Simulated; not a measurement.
System: NiF₂, space group P-3m1 (No. 164) (cell built by us, not taken from a database).

Structure:
```
CELL_PARAMETERS angstrom
3.12729 0.00000 0.00000
-1.56364 2.70831 0.00000
0.00000 0.00000 5.11952
ATOMIC_POSITIONS crystal
Ni 0.00000 0.00000 0.00000
F 0.33333 0.66667 0.19221
F 0.66667 0.33333 0.80779
```

One of the inputs:
```
crystal:
  lattice:
    - [3.1272857765, 0.0, 0.0]
    - [-3.1272857765, 5.4166178546, 0.0]
    - [0.0, 0.0, 5.119520107]
  atoms:
    - { symbol: Ni, position: [0.0, 0.0, 0.0], spin: 2.0 }
    - { symbol: F, position: [0.3333333333, 0.3333333333, 0.1922119687] }
    - { symbol: F, position: [0.6666666667, 0.1666666667, 0.8077880313] }
    - { symbol: Ni, position: [0.0, 0.5, 0.0], spin: -2.0 }
    - { symbol: F, position: [0.3333333333, 0.8333333333, 0.1922119687] }
    - { symbol: F, position: [0.6666666667, 0.6666666667, 0.8077880313] }
basis:
  ecutwfc: 420
  ecutrho_ratio: 4
kpoints:
  mp_grid: { grid: [10, 5, 6] }
hamiltonian:
  xc: pbe
  hubbard: { sites: [{ species: Ni, l: d, u_eff: 6.2 }] }
scf:
  occupations: { method: gaussian, width: 0.05 }
  lower_state_search: "off"
output:
  forces: true
  stress: true
  eigenvalues: true
  populations: true
  hubbard: { sites: [{ species: Ni, l: d }] }
magnetization:
  spin_polarized: true
checkpoint:
  read: start.run
  write: ck
  compress: false
  write_wavefunctions: false
  write_every: 100000
```

Run as:
```bash
dft run input.yaml --threads 2 --pin off --max-ram 2662MiB --backend cpu --events-out ev --progress --plain --runs-dir out
```

Calculation: plane-wave density functional theory, PAW datasets, Gaussian smearing 0.05 eV: magnetic starts at the geometry given; energies counted from the first row's state on a like mesh; signs (u up, d down) over the magnetic atoms in order; propagation vectors in reciprocal vectors of the given cell. Level: PBE+U, collinear spin. Hubbard U_eff: Ni 6.2 eV.

| setting | value |
| --- | --- |
| PAW set | soft_2 |
| wave cutoff | 420 eV |
| k mesh of first row | 10×10×6 |

Key: 1 = ferromagnetic (signs u); 2 = no spin polarisation; 3 = antiferromagnetic, doubled cell, propagation vector 0, 0, 1/2 (signs ud); 4 = antiferromagnetic, doubled cell, propagation vector 0, 1/2, 0 (signs ud); 5 = antiferromagnetic, doubled cell, propagation vector 0, 1/2, 1/2 (signs ud); 6 = small parallel starting moments (signs u).

What does the calculation give for the energy relative to the first start of each magnetic start?

Among these starts the lowest are no. 3, no. 1, no. 6, no. 4 and no. 5, which are equal within what the calculation resolves; no. 2 is 1112 meV/atom higher. In rising order: no. 3 (0), no. 1 (0), no. 6 (0), no. 4 (0), no. 5 (0), no. 2 (1112), in meV/atom. The largest moment, in μB, is 1.761 for no. 1, 0.000 for no. 2, 1.761 for no. 3, 1.762 for no. 4, 1.762 for no. 5 and 1.761 for no. 6. The pressure, in GPa, is −0.05 for no. 1, −2.51 for no. 2, −0.05 for no. 3, −0.04 for no. 4, −0.04 for no. 5 and −0.05 for no. 6. The gap on the k mesh, in eV, is 5.234 for no. 1, 0.000 for no. 2, 5.277 for no. 3, 5.249 for no. 4, 5.208 for no. 5 and 5.234 for no. 6.

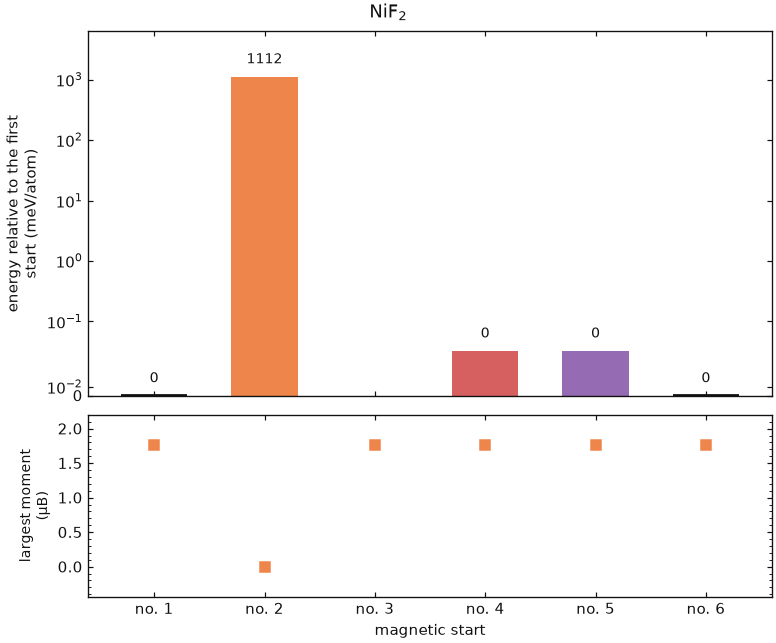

The energy axis is linear near zero and logarithmic beyond.

Timing: 6 of the runs behind this (inputs of 3 to 6 atoms) took 3.2 to 47 s of wall time each (median 9.4 s), on 2 threads of Arm Neoverse V2. For example: PBE+U single point, 3.9 s; PBE+U fixed-volume relaxation, 12 s. Each time covers all that its run computed. The hosts were shared with other jobs. The program was a development build.
